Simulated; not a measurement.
Geometry relaxation of Zr3Si

The run: geometry relaxation of Zr3Si (Pm-3m, 4 atoms in the cell). Method and program: DFT r2SCAN, scalar-relativistic, plane waves, PAW, no spin polarisation.

The structure was made by swapping elements on the sites of another compound; it need not be a known phase. It belongs to a series of runs on one base structure; here: Cu3Au (L1_2) type (Pm-3m, No. 221). Figures and captions count atoms from 1; the log counts them from 0 in places.

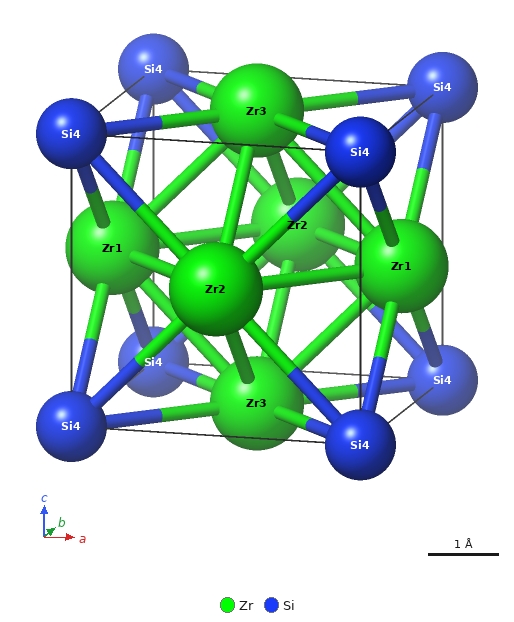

Figure 1. The structure as given in the input (ball-and-stick view of the cell of the calculation, seen slightly off an axis; atoms are numbered from 1 in the order of the input). Near neighbours in the crystal (not all of them lie inside the picture): Zr has 4 Si at 3.04 Å and 8 Zr at 3.04 Å; Si has 12 Zr at 3.04 Å.

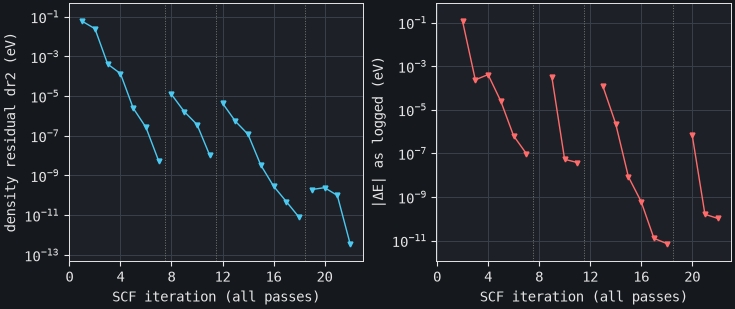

Figure 2. Convergence of the self-consistent field: density residual dr2 and size of the energy change against the SCF iteration. The dotted lines part the SCF passes of the relaxation: geometry steps, rejected trials and re-solves on a re-selected basis. The passes take 7, 4, 7 and 4 iterations.

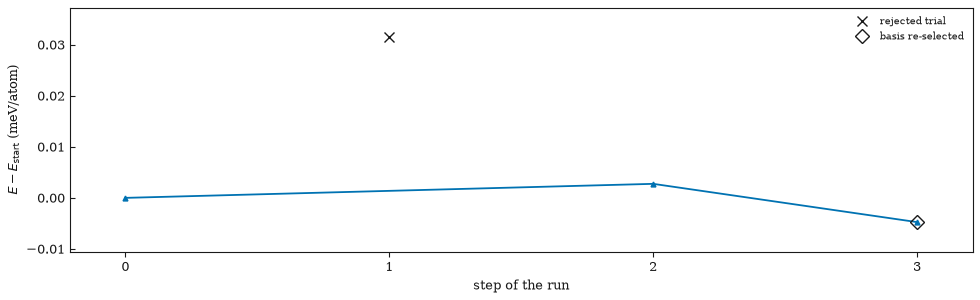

Figure 3. Progress of the relaxation, step by step (the first geometry is step 0 here and step 1 in the log). The atoms keep their places relative to the cell (all moves are under 0.005 Å). The volume changes by +0.1 %, with a = b = c 4.304 → 4.305 Å (0.0 %). The space group stays Pm-3m (No. 221). Over 2 geometry steps the energy rises by next to nothing (0.0 meV per atom). All forces vanish by symmetry, so only the cell relaxes. Pressure: 0.10 GPa at the start and 0.00 GPa at the end. The line search rejected the trial step at point 1 (counted from 0) and went back. A last SCF at the same geometry on a re-selected plane-wave basis shifts the energy by next to nothing (0.0 meV per atom).

These pictures come from the run below.

## The input
```yaml
crystal:
  lattice:
    - [4.3037674761, 0.0, 0.0]
    - [0.0, 4.3037674761, 0.0]
    - [0.0, 0.0, 4.3037674761]
  atoms:
    - { symbol: Zr, position: [0.0, 0.5, 0.5] }
    - { symbol: Zr, position: [0.5, 0.0, 0.5] }
    - { symbol: Zr, position: [0.5, 0.5, 0.0] }
    - { symbol: Si, position: [0.0, 0.0, 0.0] }
basis:
  ecutwfc: 500
kpoints:
  mp_grid: { grid: [12, 12, 12] }
hamiltonian:
  xc: r2scan
scf:
  occupations: { method: gaussian, width: 0.1 }
output:
  forces: true
  stress: true
  eigenvalues: true
relax:
  adjacent_minimum: "off"
  f_tol: 0.01
  max_steps: 80
  cell: { stress_tol: 0.05 }
```

Launched with:
```bash
dft run input.yaml --threads 1 --pin off --max-ram 3072MiB --backend cpu --events-out ev --progress --plain --runs-dir out
```

## Log
```
Engine: dft, x86_64-unknown-linux-gnu
Pseudopotentials: kind: paw
Pseudopotential: Zr, paw, valence charge 12, recommended cutoff 500 eV (meta_gga), Zr.paw
Pseudopotential: Si, paw, valence charge 4, recommended cutoff 500 eV (meta_gga), Si.paw
Functional definition: r2SCAN
  parameter k0 = 0.174
  parameter k1 = 0.065
  parameter a1 = 4.9479
  exchange = r2scan_x(k0 = k0, k1 = k1, a1 = a1)
  correlation = r2scan_c
Crystal: 4 atoms, lattice volume = 79.716 Å³
Basis set: ecut = 500 eV, 2007 PW (Γ), exchange–correlation on 128×128×128 points (64 copies of the dense FFT grid, shifted against one another)
Bands: 24, of which v1, the nominal top of the filled ones, is band 20 counted from 1 (19 counted from 0)
Symmetry: 48 space group operations
Space group: Pm-3m (ITA 221), of the structure as read, at distance tolerance 4.3e-5 Å
k-points: 84 of 1728
Non-local potential: Zr, projectors of the file, l = 0: 3, l = 1: 2, l = 2: 2, l = 3: 2
Non-local potential: Si, projectors of the file, l = 0: 2, l = 1: 2, l = 2: 2
PAW form: soft (Blöchl's): semilocal exchange-correlation on the pseudo side does not see the compensation charge
PAW frozen core: Zr, regenerated for the run's functional (the file was generated under x = pbe(κ = 0.804, μ = 0.2195149727645171), c = pbe(β = 0.06672455060314922))
PAW frozen core: Si, regenerated for the run's functional (the file was generated under x = pbe(κ = 0.804, μ = 0.2195149727645171), c = pbe(β = 0.06672455060314922))
PAW one-centre angular grid: Zr, 590 points (default); XC on 160 Gauss nodes
PAW one-centre angular grid: Si, 302 points (default); XC on 160 Gauss nodes
Initial density: superposition of atomic densities (neutral atoms: chi_scale 0, normalization atom), corrected by the library's trained network
Initial wavefunctions: pseudopotential atomic-orbital guess
Functional: x = r2scan, c = r2scan; τ floored in thin density (d = 2e-4 eV/Å³)
SCF iter   1: F=—  HF=-13225.556506 eV  |F-HF|=—  |Δ(HF+E_count)|=         —  Δρ=8.70e-3  dr2=5.95e-2  dr2_τ=2.83e-2  ethr=1.77e-3  ⟨swp⟩=4.7  Hψ=8795  notcnv=0
preconditioner: auto → Kerker (q_TF=auto, 2.432 Å⁻¹)  [metal: Δε(μ)=0.030 eV  Ē_g=4.231 eV  σ=0.100 eV  W_gap=0.16  n_scr=18 (ndim 8)  ℏωp=16.6 eV  f_vac=0.000  D(μ)=3.71/eV (n_scr^D=26)]
SCF iter   2: F=—  HF=-13225.671399 eV  |F-HF|=—  |Δ(HF+E_count)|=   1.15e-1  Δρ=5.69e-3  dr2=2.51e-2  dr2_τ=6.40e-4  ethr=1.49e-4  ⟨swp⟩=2.0  Hψ=4682  notcnv=0  defer=8
SCF iter   3: F=—  HF=-13225.671163 eV  |F-HF|=—  |Δ(HF+E_count)|=   2.36e-4  Δρ=7.96e-4  dr2=4.11e-4  dr2_τ=9.53e-5  ethr=6.28e-5  ⟨swp⟩=2.8  Hψ=3706  notcnv=0  defer=8
SCF iter   4: F=—  HF=-13225.671575 eV  |F-HF|=—  |Δ(HF+E_count)|=   4.11e-4  Δρ=3.54e-4  dr2=1.37e-4  dr2_τ=1.83e-6  ethr=1.03e-6  ⟨swp⟩=2.9  Hψ=3721  notcnv=0  defer=8
SCF iter   5: F=—  HF=-13225.671599 eV  |F-HF|=—  |Δ(HF+E_count)|=   2.46e-5  Δρ=5.43e-5  dr2=2.48e-6  dr2_τ=4.71e-7  ethr=3.42e-7  ⟨swp⟩=2.0  Hψ=2678  notcnv=0  defer=8
SCF iter   6: F=—  HF=-13225.671599 eV  |F-HF|=—  |Δ(HF+E_count)|=   6.38e-7  Δρ=1.84e-5  dr2=2.64e-7  dr2_τ=6.82e-9  ethr=6.21e-9  ⟨swp⟩=2.7  Hψ=3688  notcnv=0  defer=8
SCF iter   7: F=-13225.671599 eV  HF=-13225.671599 eV  |F-HF|=1.98e-9  |Δ(HF+E_count)|=   9.73e-8  Δρ=2.87e-6  dr2=5.33e-9  dr2_τ=5.27e-10  ethr=2.50e-10  ⟨swp⟩=5.2  Hψ=8360  notcnv=0
SCF 1 converged in 7 iterations: F = -13225.671599 eV  dr2 = 5.33e-9
  greatest PAW one-centre occupation: 0.989 electrons in one spin orbital (limit 2), on the Zr atom at site 2 (counted from 0), in its partial waves of l = 0
relax step   1: F+E_penalty+E_count = -13225.67159889 eV  Δ(F+E_penalty+E_count) = +0.000e0 eV  max|allowed force component| = 2.680e-29 eV/Å  Δτ_max = 0.0000 Å  P = +0.103 GPa  Ω = 79.716 Å³  (7 SCF iters, dr2 threshold 1.00e-7 eV, accepted)
Crystal: 4 atoms, lattice volume = 79.906 Å³
Initial density: handed on by an earlier stage of this run
Initial wavefunctions: those handed on with the density
iter 1 solved again at ethr=3.64e-8 eV; its pass at ethr=3.10e-3 eV (dr2=1.45e-5 eV) is discarded
SCF iter   1: F=—  HF=-13225.671157 eV  |F-HF|=—  |Δ(HF+E_count)|=         —  Δρ=9.57e-5  dr2=1.22e-5  dr2_τ=1.50e-4  ethr=3.64e-8  ⟨swp⟩=2.0  Hψ=11089  notcnv=0
preconditioner: auto → Kerker (q_TF=auto, 2.431 Å⁻¹)  [metal: Δε(μ)=0.033 eV  Ē_g=4.184 eV  σ=0.100 eV  W_gap=0.18  n_scr=18 (ndim 8)  ℏωp=16.6 eV  f_vac=0.000  D(μ)=3.80/eV (n_scr^D=32)]
SCF iter   2: F=—  HF=-13225.671473 eV  |F-HF|=—  |Δ(HF+E_count)|=   3.16e-4  Δρ=3.88e-5  dr2=1.66e-6  dr2_τ=1.53e-7  ethr=3.04e-8  ⟨swp⟩=2.0  Hψ=3744  notcnv=0
SCF iter   3: F=—  HF=-13225.671473 eV  |F-HF|=—  |Δ(HF+E_count)|=   5.33e-8  Δρ=1.82e-5  dr2=3.70e-7  dr2_τ=1.71e-8  ethr=4.14e-9  ⟨swp⟩=2.1  Hψ=2453  notcnv=0
SCF iter   4: F=-13225.671473 eV  HF=-13225.671473 eV  |F-HF|=1.16e-9  |Δ(HF+E_count)|=   3.79e-8  Δρ=2.84e-6  dr2=1.04e-8  dr2_τ=2.67e-10  ethr=6.58e-11  ⟨swp⟩=3.0  Hψ=8438  notcnv=0
SCF 2 converged in 4 iterations: F = -13225.671473 eV  dr2 = 1.04e-8
relax step   2: F+E_penalty+E_count = -13225.67147329 eV  Δ(F+E_penalty+E_count) = +1.256e-4 eV  max|allowed force component| = 5.629e-30 eV/Å  Δτ_max = 0.0000 Å  P = -0.164 GPa  Ω = 79.906 Å³  energy of the carried Pulay correction = -8.889e-5 eV  (4 SCF iters, dr2 threshold 2.63e-8 eV, rejected (line search))
Crystal: 4 atoms, lattice volume = 79.789 Å³
iter 1 solved again at ethr=1.34e-8 eV; its pass at ethr=3.10e-3 eV (dr2=5.34e-6 eV) is discarded
SCF iter   1: F=—  HF=-13225.671471 eV  |F-HF|=—  |Δ(HF+E_count)|=         —  Δρ=5.84e-5  dr2=4.43e-6  dr2_τ=5.68e-5  ethr=1.34e-8  ⟨swp⟩=2.0  Hψ=11108  notcnv=0
preconditioner: auto → Kerker (q_TF=auto, 2.432 Å⁻¹)  [metal: Δε(μ)=0.037 eV  Ē_g=4.188 eV  σ=0.100 eV  W_gap=0.20  n_scr=18 (ndim 8)  ℏωp=16.6 eV  f_vac=0.000  D(μ)=3.81/eV (n_scr^D=32)]
SCF iter   2: F=—  HF=-13225.671590 eV  |F-HF|=—  |Δ(HF+E_count)|=   1.20e-4  Δρ=2.27e-5  dr2=5.50e-7  dr2_τ=5.71e-8  ethr=1.11e-8  ⟨swp⟩=2.0  Hψ=3744  notcnv=0
SCF iter   3: F=—  HF=-13225.671588 eV  |F-HF|=—  |Δ(HF+E_count)|=   2.32e-6  Δρ=1.05e-5  dr2=1.19e-7  dr2_τ=6.09e-9  ethr=1.37e-9  ⟨swp⟩=2.1  Hψ=2630  notcnv=0
SCF iter   4: F=—  HF=-13225.671588 eV  |F-HF|=—  |Δ(HF+E_count)|=   8.44e-9  Δρ=1.60e-6  dr2=3.35e-9  dr2_τ=8.02e-11  ethr=2.98e-10  ⟨swp⟩=2.0  Hψ=2698  notcnv=0
SCF iter   5: F=—  HF=-13225.671588 eV  |F-HF|=—  |Δ(HF+E_count)|=  6.11e-10  Δρ=4.93e-7  dr2=2.91e-10  dr2_τ=2.02e-11  ethr=8.38e-12  ⟨swp⟩=2.6  Hψ=3592  notcnv=0
SCF iter   6: F=—  HF=-13225.671588 eV  |F-HF|=—  |Δ(HF+E_count)|=  1.27e-11  Δρ=2.07e-7  dr2=4.85e-11  dr2_τ=8.96e-13  ethr=1.00e-12  ⟨swp⟩=4.2  Hψ=7454  notcnv=0
SCF iter   7: F=-13225.671588 eV  HF=-13225.671588 eV  |F-HF|=3.64e-12  |Δ(HF+E_count)|=  7.28e-12  Δρ=9.73e-8  dr2=7.85e-12  dr2_τ=2.36e-13  ethr=1.00e-12  ⟨swp⟩=4.0  Hψ=6280  notcnv=0
SCF 3 converged in 7 iterations: F = -13225.671588 eV  dr2 = 7.85e-12
relax step   3: F+E_penalty+E_count = -13225.67158804 eV  Δ(F+E_penalty+E_count) = +1.086e-5 eV  max|allowed force component| = 4.421e-30 eV/Å  Δτ_max = 0.0000 Å  P = -0.000 GPa  Ω = 79.789 Å³  energy of the carried Pulay correction = -3.413e-5 eV  (7 SCF iters, accepted)
Initial wavefunctions: pseudopotential atomic-orbital guess (no wavefunctions were taken with the density)
iter 1 solved again at ethr=4.07e-8 eV; its pass at ethr=3.10e-3 eV (dr2=1.63e-5 eV) is discarded
SCF iter   1: F=—  HF=-13225.671619 eV  |F-HF|=—  |Δ(HF+E_count)|=         —  Δρ=1.60e-6  dr2=1.95e-10  dr2_τ=4.11e-9  ethr=4.07e-8  ⟨swp⟩=3.1  Hψ=14864  notcnv=0
eigensolver tolerance schedule: the retry pair's looser diagonalisation over-reported the residual by 83615.22 of it (diagonalisation noise at an unbounded share of the residual, at the tolerance the schedule requests for it); recorded, not acted on — ethr = c·dr2/N_el stays at c = 1.0e-1
preconditioner: auto → Kerker (q_TF=auto, 2.432 Å⁻¹)  [metal: Δε(μ)=0.036 eV  Ē_g=4.188 eV  σ=0.100 eV  W_gap=0.20  n_scr=18 (ndim 8)  ℏωp=16.6 eV  f_vac=0.000  D(μ)=3.81/eV (n_scr^D=32)]
SCF iter   2: F=—  HF=-13225.671618 eV  |F-HF|=—  |Δ(HF+E_count)|=   6.94e-7  Δρ=1.58e-6  dr2=2.43e-10  dr2_τ=2.74e-10  ethr=1.00e-12  ⟨swp⟩=3.2  Hψ=5462  notcnv=0
SCF iter   3: F=—  HF=-13225.671618 eV  |F-HF|=—  |Δ(HF+E_count)|=  1.60e-10  Δρ=1.01e-6  dr2=9.90e-11  dr2_τ=9.65e-11  ethr=1.00e-12  ⟨swp⟩=1.0  Hψ=2016  notcnv=0
SCF iter   4: F=-13225.671618 eV  HF=-13225.671618 eV  |F-HF|=5.46e-12  |Δ(HF+E_count)|=  1.04e-10  Δρ=4.62e-8  dr2=3.70e-13  dr2_τ=2.32e-13  ethr=1.00e-12  ⟨swp⟩=3.2  Hψ=7955  notcnv=0
SCF 4 converged in 4 iterations: F = -13225.671618 eV  dr2 = 3.70e-13
relax step   4: F+E_penalty+E_count = -13225.67161845 eV  Δ(F+E_penalty+E_count) = -3.041e-5 eV  max|allowed force component| = 2.950e-30 eV/Å  Δτ_max = 0.0000 Å  P = +0.000 GPa  Ω = 79.789 Å³  stress off target by 4.97e-5 GPa  SCF on the basis re-selected at this cell (its energy is not comparable with the rows above)  (4 SCF iters)
basis re-selected at this cell: Δ(F+E_penalty+E_count) = -3.041e-5 eV, ΔP = +0.000 GPa vs the last step (what re-selecting the basis moved, of the pressure what is left beyond the Pulay correction that the steps carried, after the strain that the cell walked since its last selection, with what the two solves' SCF thresholds leave and, on support functions, any second-order correction that the steps lacked; it is no measure of the basis error at this ecutwfc). This SCF's stress stands 4.97e-5 GPa from its target on what of the cell is left free (relax.cell.stress_tol is 5.00e-2 GPa) and its largest allowed force component is 2.95e-30 eV/Å (relax.f_tol is 1.00e-2 eV/Å): within both
SCF converged after 4 iterations
Free energy (F): -13225.671618 eV
Harris-Foulkes:  -13225.671618 eV  (|F-HF|=5.46e-12)
Internal energy: -13225.652582 eV  (E = F + TS)
E sigma→0 (E₀):  -13225.662100 eV
Entropy (-TS):   -0.019037 eV (-4.759 meV/atom)
Fermi energy:    14.287225 eV
--- Per-component energies (eV) ---
  E_band       = -275.536257
  E_kinetic    = 1042.011453
  E_local      = -1971.497128  (includes V_loc(G=0)·N_el)
  E_nonlocal   = 264.771135
  E_hartree    = 640.586398
  E_xc         = -519.716634
  E_vxc        = -685.189612  (∫ρ·V_xc dr)
  E_paw        = -9433.138883  (= ΣΔE_a)
  E_vpaw       = -246.382326  (= ΣTr[D̂ρ^β])
  E_aug_tail   = 0.000039  (compensation charges beyond the density's cutoff)
  E_vtau       = 39.577375  (kinetic-family band-sum trace: ∫τ·v_τ [+ j·A + Jᵃ·Aᵃ] dr)
  E_ewald      = -3248.098304
  E_core_change = -0.570658  (= ΣΔE_core)
  E_smearing   = -0.019037  (= −TS)
  E_closure    = 0.000000  (closes the sum)
  Σ components = -13225.671618   (vs F -13225.671618, Δ=0.00e0)
--- Forces (eV/Å), atoms counted from 1 ---
  atom   1  Zr     0.00000000    -0.00000000    -0.00000000
  atom   2  Zr     0.00000000     0.00000000    -0.00000000
  atom   3  Zr    -0.00000000    -0.00000000     0.00000000
  atom   4  Si     0.00000000     0.00000000    -0.00000000
  max |Σ_I F_I| component: 9.24e-30 eV/Å
--- Stress (GPa, compression-positive) ---
        0.000050       0.000000      -0.000000
        0.000000       0.000050       0.000000
       -0.000000       0.000000       0.000050
  P = ⅓ Tr σ = 0.0000 GPa (0.000 kbar)
--- Band table (eV; the first three rows and the last of 84) ---
  k-point 0: bands = ["-36.1395", "-35.8605", "-35.8605", "-13.9351", "-13.9351", "-13.9351", "-13.3103", "-13.3103", "-13.3103", "-12.8459", "-12.8459", "-12.8459", "4.7125", "9.9764", "11.7637", "11.7637", "12.1759", "12.1759", "12.1759", "13.6159", "13.6159", "13.6159", "16.6804", "16.6804"]
  k-point 1: bands = ["-36.1353", "-35.8647", "-35.8604", "-13.9248", "-13.9248", "-13.9207", "-13.3142", "-13.3142", "-13.3124", "-12.8671", "-12.8537", "-12.8537", "4.7745", "10.0434", "11.5920", "11.8477", "12.1406", "12.1406", "12.2111", "13.6443", "13.6443", "13.6682", "16.5822", "16.8216"]
  k-point 2: bands = ["-36.1231", "-35.8771", "-35.8602", "-13.8951", "-13.8951", "-13.8781", "-13.3264", "-13.3264", "-13.3182", "-12.9281", "-12.8752", "-12.8752", "4.9539", "10.2110", "11.1675", "12.0394", "12.0394", "12.0925", "12.3133", "13.7560", "13.7560", "13.8476", "16.3158", "17.1848"]
  k-point 83: bands = ["-35.9511", "-35.9511", "-35.9511", "-14.2327", "-13.9092", "-13.9092", "-13.9092", "-12.9609", "-12.9609", "-12.9609", "-12.8085", "-12.8085", "5.8379", "11.5650", "11.5650", "11.5650", "12.0680", "12.0680", "12.0680", "15.0782", "15.0782", "15.0782", "16.1397", "16.5356"]
--- Relaxed structure (3 steps of the walk, 2 accepted, 1 SCFs on fresh bases) ---
  F+E_penalty+E_count = -13225.67161845 eV   max|allowed force component| = 2.950e-30 eV/Å   (the final SCF, on the basis selected at the relaxed cell)
  cell:  # Å, volume = 79.7889 Å³
    - [4.305075697269516, 0.0, 0.0]
    - [0.0, 4.305075697269516, 0.0]
    - [-3.209883240645393e-35, 0.0, 4.305075697269516]
  atoms:
    - { symbol: Zr, position: [1.9501827707187706e-47, 0.5, 0.5] }
    - { symbol: Zr, position: [0.5, 6.78329351408684e-48, 0.5] }
    - { symbol: Zr, position: [0.5, 0.5, 7.207249358717268e-48] }
    - { symbol: Si, position: [-2.6285262367086508e-47, -2.5437350677825655e-48, -2.9676909124129935e-48] }
```

## Trajectory as extended XYZ (Å, eV, eV/Å), 4 frames, from step=1 to step=4
```
4
Lattice="4.3038 0.0000 0.0000 0.0000 4.3038 0.0000 0.0000 0.0000 4.3038" Properties=species:S:1:pos:R:3:forces:R:3 step=1 energy=-13225.67160 pressure_GPa=0.10
Zr    0.0000    2.1519    2.1519    0.0000   0.0000   0.0000
Zr    2.1519    0.0000    2.1519    0.0000   0.0000   0.0000
Zr    2.1519    2.1519    0.0000    0.0000   0.0000   0.0000
Si    0.0000    0.0000    0.0000    0.0000   0.0000   0.0000
4
Lattice="4.3072 0.0000 0.0000 0.0000 4.3072 0.0000 0.0000 0.0000 4.3072" Properties=species:S:1:pos:R:3:forces:R:3 step=2 energy=-13225.67147 pressure_GPa=-0.16 accepted=F
Zr    0.0000    2.1536    2.1536    0.0000   0.0000   0.0000
Zr    2.1536    0.0000    2.1536    0.0000   0.0000   0.0000
Zr    2.1536    2.1536    0.0000    0.0000   0.0000   0.0000
Si    0.0000    0.0000    0.0000    0.0000   0.0000   0.0000
4
Lattice="4.3051 0.0000 0.0000 0.0000 4.3051 0.0000 0.0000 0.0000 4.3051" Properties=species:S:1:pos:R:3:forces:R:3 step=3 energy=-13225.67159 pressure_GPa=-0.00
Zr    0.0000    2.1525    2.1525    0.0000   0.0000   0.0000
Zr    2.1525    0.0000    2.1525    0.0000   0.0000   0.0000
Zr    2.1525    2.1525    0.0000    0.0000   0.0000   0.0000
Si    0.0000    0.0000    0.0000    0.0000   0.0000   0.0000
4
Lattice="4.3051 0.0000 0.0000 0.0000 4.3051 0.0000 0.0000 0.0000 4.3051" Properties=species:S:1:pos:R:3:forces:R:3 step=4 energy=-13225.67162 pressure_GPa=0.00
Zr    0.0000    2.1525    2.1525    0.0000   0.0000   0.0000
Zr    2.1525    0.0000    2.1525    0.0000   0.0000   0.0000
Zr    2.1525    2.1525    0.0000    0.0000   0.0000   0.0000
Si    0.0000    0.0000    0.0000    0.0000   0.0000   0.0000
```

## Summary

| quantity | value |
| --- | --- |
| outcome | converged |
| space group (tolerance 0.01 Å) | Pm-3m (221) |
| electrons treated | 40 |
| free energy | −13225.6716 eV |
| Fermi energy | 14.287 eV |
| gap on the k-point mesh | none (metallic) |
| pressure | 0.00 GPa |
| final volume | 79.79 Å³ |
| largest force (length of the vector) at the end | under 0.001 eV/Å |
| final cell | a = 4.305 Å, b = 4.305 Å, c = 4.305 Å, α = 90.00°, β = 90.00°, γ = 90.00° |
| hardware | 1 thread of Intel Xeon (Sapphire Rapids), 32 GiB of memory available, shared host |
| wall time | 59 s |
| peak memory | 0.68 GiB |
